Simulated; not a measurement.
MgSe

The calculation's input:

```
crystal:
  lattice:
    - [-0.1032963319, 2.9594513989, 2.9594513989]
    - [2.9594513989, -0.1032963319, 2.9594513989]
    - [2.9594513989, 2.9594513989, -0.1032963319]
  atoms:
    - { symbol: Mg, position: [-0.0031018171, -0.0031018171, -0.0031018171] }
    - { symbol: Se, position: [0.2531018171, 0.2531018171, 0.2531018171] }
kpoints:
  mp_grid: { grid: [8, 8, 8] }
  band_path:
    path:
      - [0.0, 0.0, 0.0]
      - [-0.5, -0.5, 0.0]
      - [-0.375, -0.375, 0.25]
      - [-0.375, 0.0, 0.375]
      - [0.0, 0.0, 0.5]
      - [-0.5, -0.25, 0.25]
    npoints: 1
hamiltonian:
  xc: pbe
scf:
  occupations: { method: fermi_dirac, width: 0.02 }
  n_extra_bands: 4
output:
  forces: true
  stress: true
  eigenvalues: true
  write_density: true
  write_potential: true
  elf: true
  volumetric_format: npy
```

Run with:

```sh
dft run input.yaml --threads 2 --pin off --max-ram 20275MiB --backend cpu --events-out ev --progress --plain --runs-dir out
```

Below, planes, directions and counts refer to the conventional cell (a = 4.33 Å, b = 4.33 Å, c = 10.07 Å, α = 90.00°, β = 90.00°, γ = 120.00°).

Space group R3m; started from the zincblende prototype, which need not be the ambient phase; changed on purpose from its base cell (epitaxial 111 strain +3.0%).

Level of theory: DFT, PBE, plane waves, PAW.

Core electrons are frozen (PAW), and the valence fields are smoothed inside the atomic spheres.

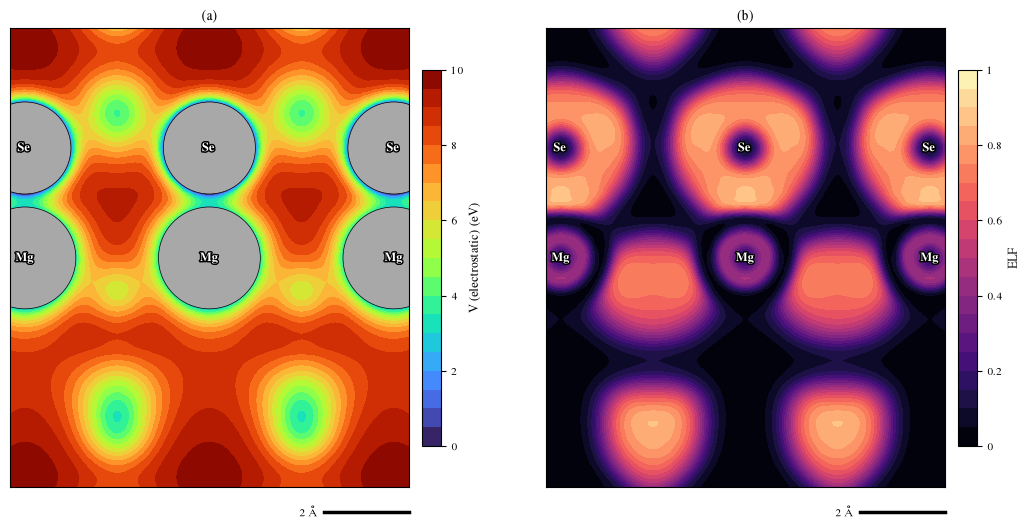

Figure 1. (a) electrostatic potential (local pseudopotential plus Hartree) felt by an electron; (b) electron localisation function on the (100) plane of the conventional cell. Grey discs cover the atomic cores in the potential map.

**Read the bonding off the picture.**

- The section cuts through Mg and Se sites.
- Mg–Se (2.58 Å): the ELF peaks at about 0.85 in the valence shell of Se, 1.2 Å from its nucleus, and falls to about 0.05 next to Mg: a closed-shell, largely ionic contact.
- Outside the cores the potential energy rises away from the atoms and is highest about 2.4 Å from the nearest atoms; its zero is arbitrary.

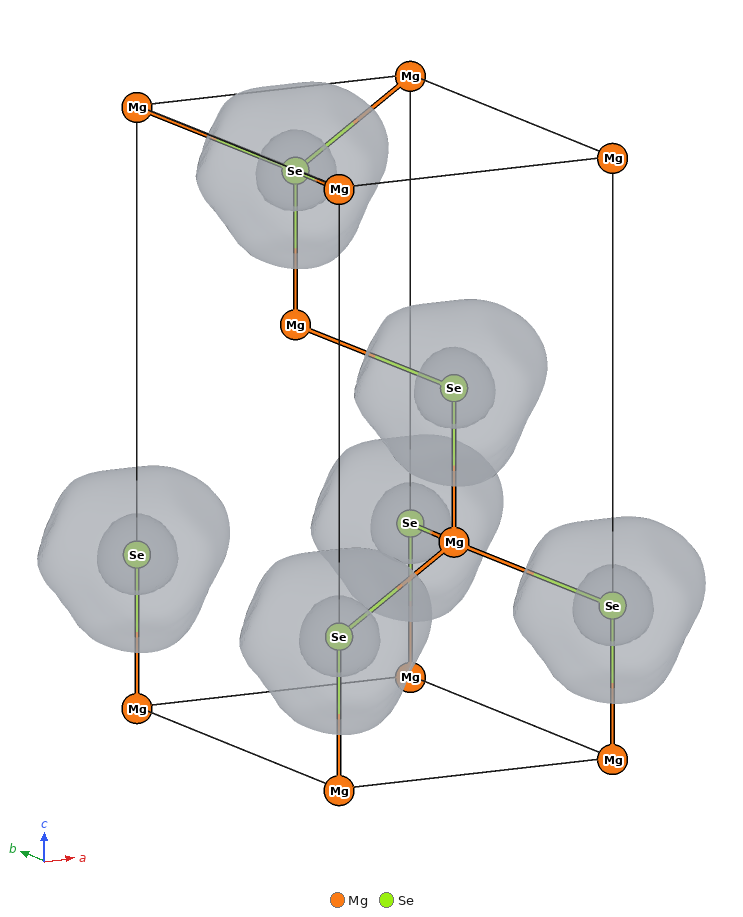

Figure 2. Isosurface of the ELF at 0.7 (grey), seen at an oblique angle. Core shells and regions of very low density are left out. Sticks mark near contacts.

**Describe the localisation domains.**

The surface consists of three regions wrapped around Se (the valence shell of each), counted in one cell of 6 atoms. Regions shared between cells count once.

**Metal or insulator at this level of theory?**

It is gapped, with a Kohn–Sham gap of 2.3 eV on the k-point mesh (the band edges may lie off the mesh, which would make the gap smaller).

The PBE single point behind this (2 atoms in its input) needed 2.2 s on 2 threads of AMD EPYC 7R13 (Zen 3), with a peak memory of 0.4 GiB. The host was shared, and the program was a development build.
